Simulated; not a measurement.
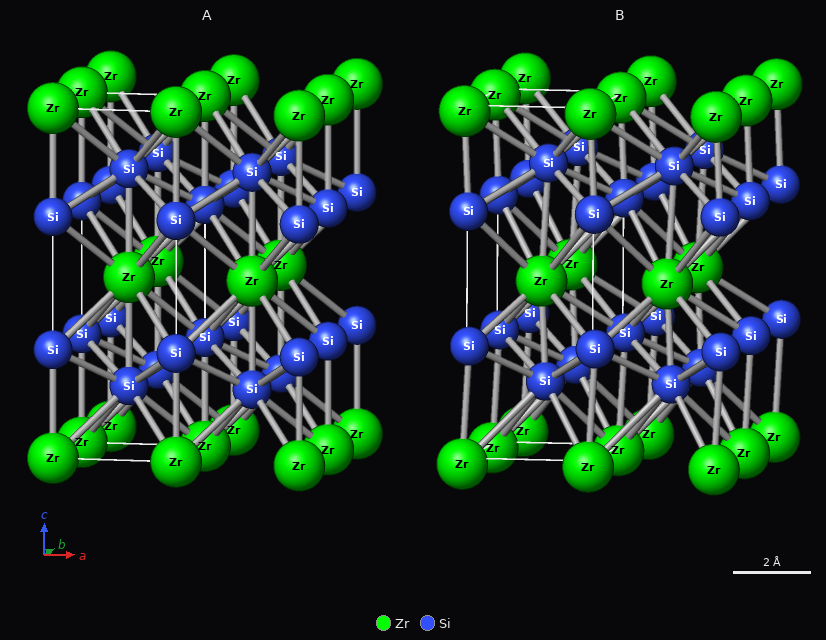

Two geometries of a crystal of ZrSi$_{2}$ (built on the MoSi2 type): one is the relaxed structure, the other was perturbed away from it. Style: ball-and-stick. Shown: the conventional cell (2 times the calculation's cell), repeated 2 × 2 × 1 with one cell outlined, slightly off an axis. Lengths and directions refer to the drawn axes.

Computed with DFT PBE, scalar-relativistic, plane waves, PAW. (plane-wave cutoff 420 eV; k-point mesh 14 × 14 × 14; occupations gaussian; smearing width 0.05 eV; no spin polarisation)

Which one is perturbed?

Structure B is the perturbed one. The cell is strained by +2.6 % in a general direction near [3 2 1], +0.6 % along [1 0 −1], −1.7 % roughly along [1 −3 0] (volume +1.4 %) and atoms are displaced by up to 0.20 Å (root mean square over those that move 0.14 Å) relative to the cell: Zr 0.20 Å along [−2 1 −1]. No relaxation follows. Energy change: +117 meV per atom. The pressure goes from 0.0 to 2.2 GPa. The principal stresses (compression positive) are 5.7 GPa along [2 −2 1], 0.8 GPa roughly along [2 −2 −1], 0.1 GPa roughly along [1 1 0]. The largest force is 2.5 eV/Å, on the Zr atom, along [2 −1 2]. The forces mostly point back along the displacements (cosine −0.96). Among the bonded contacts that change: Si–Zr 2.905 → 2.617 to 3.176 Å, Si–Zr 2.843 → 2.621 to 3.105 Å, Si–Si 2.572 → 2.504 to 2.642 Å. The space group (tolerance 0.01 Å) goes from I4/mmm (No. 139) to P1 (No. 1).

Wall times with 3 atoms in the input: PBE single point, 46 s; PBE cell relaxation, 61 s. They ran on 2 threads of Arm Neoverse V1. Launch command: `dft run input.yaml --threads 2 --pin off --max-ram 2662MiB --backend cpu --events-out ev --progress --plain --runs-dir out`. This isn't a like-for-like benchmark. The hosts were shared with other jobs. The program was a development build.
